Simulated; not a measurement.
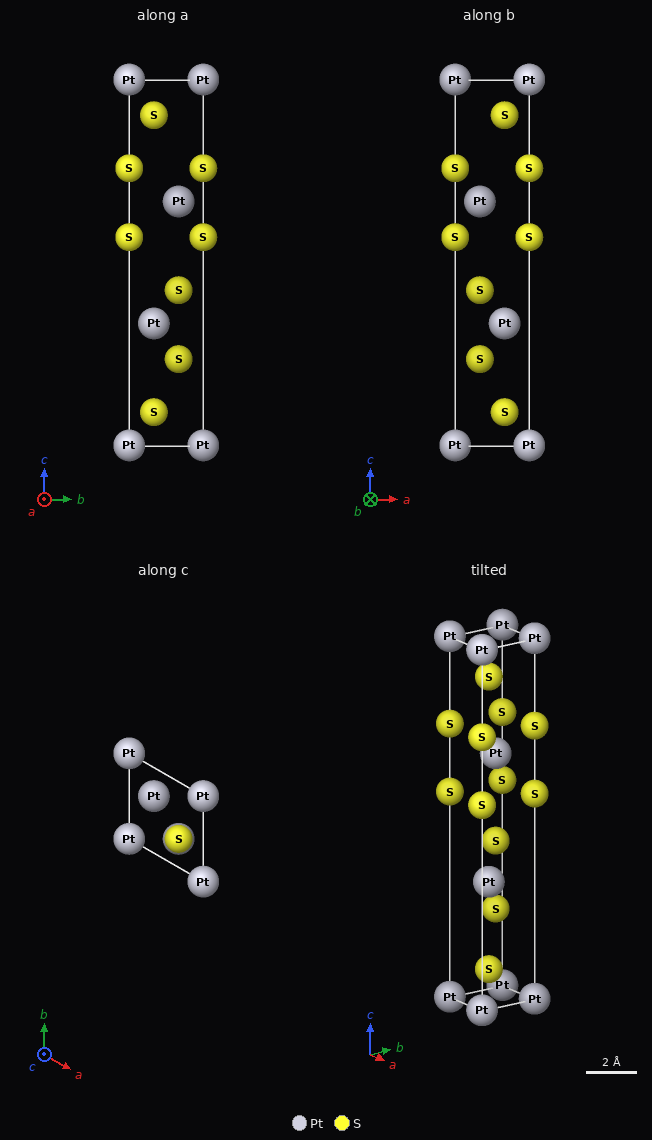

Crystal structure, spheres-only style, seen along the a axis, along the b axis, along the c axis and slightly off an axis. The lines enclose the conventional unit cell; boundary atoms appear with their images.

Lattice parameters: a = 3.4607 Å, b = 3.4607 Å, c = 14.8056 Å, α = 90.000°, β = 90.000°, γ = 120.000°.

Question: Write the structure as a CIF in P1 with every atom of the cell, with free fractional coordinates to two decimals.

Answer:
```cif
data_structure
_symmetry_space_group_name_H-M 'P 1'
_symmetry_Int_Tables_number 1
_cell_length_a 3.4607
_cell_length_b 3.4607
_cell_length_c 14.8056
_cell_angle_alpha 90.000
_cell_angle_beta 90.000
_cell_angle_gamma 120.000
_cell_volume 153.56
loop_
_atom_site_label
_atom_site_type_symbol
_atom_site_fract_x
_atom_site_fract_y
_atom_site_fract_z
_atom_site_occupancy
Pt1 Pt 0.00 0.00 0.00 1
S1 S 0.3333 0.6667 0.24 1
S2 S 0.6667 0.3333 0.09 1
Pt2 Pt 0.6667 0.3333 0.34 1
S3 S 0.00 0.00 0.57 1
S4 S 0.3333 0.6667 0.43 1
Pt3 Pt 0.3333 0.6667 0.67 1
S5 S 0.6667 0.3333 0.90 1
S6 S 0.00 0.00 0.76 1
```

Its origin is a structure type filled with these elements by a generator (whether the compound takes this form wasn't checked). The geometry was optimised with DFT, PBEsol, plane waves, PAW.

The PBEsol relaxation behind this (3 atoms in its input) took 33 s of wall time on 2 threads of Arm Neoverse V2, with a peak memory of 0.38 GiB. Launch command: `dft run input.yaml --threads 2 --pin off --max-ram 2211MiB --backend cpu --events-out ev --progress --plain --runs-dir out`. The host was shared, so the time is rough. The program was a development build.
